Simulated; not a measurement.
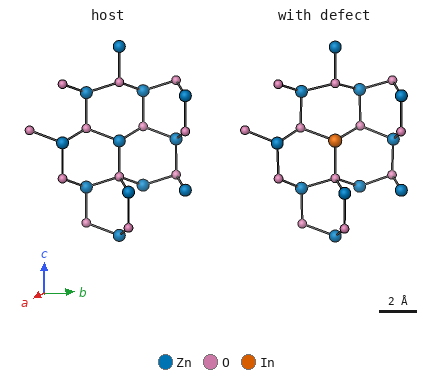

Left: perfect ZnO. Right: the same region with one point defect, after relaxing the atoms in a supercell of 96 sites. A ball-and-stick model of the atoms within 5.4 Å of one point, in a slice 3.4 Å thick across the line of sight, seen slightly off an axis.

These are results of DFT, PBEsol, PAW, plane waves, not measurements. Set-up: plane-wave cutoff 420 eV; k-point mesh 1 × 1 × 1; mesh shifted by (0.25, 0.25, 0.25); collinear spin. Fermi-Dirac smearing of 0.01 eV. The axes drawn are those of the host's conventional cell.

Which defect is it?

A zinc atom is replaced by indium.

The charge state of the cell is 0.

What does the relaxation do around it?

In the host the Zn atom has 4 O at 1.97 Å; the In atom ends with 4 O at 2.07 to 2.08 Å. Of the host's atoms, an oxygen atom moves furthest from its site, by 0.11 Å. The cell ends without a net magnetic moment.

Cost: the PBEsol relaxation behind this (96 atoms in its input) took 6.4 s of wall time on one NVIDIA GB200 GPU, with 8 threads of Arm Neoverse V2. The machine was shared, and the program was a development build.
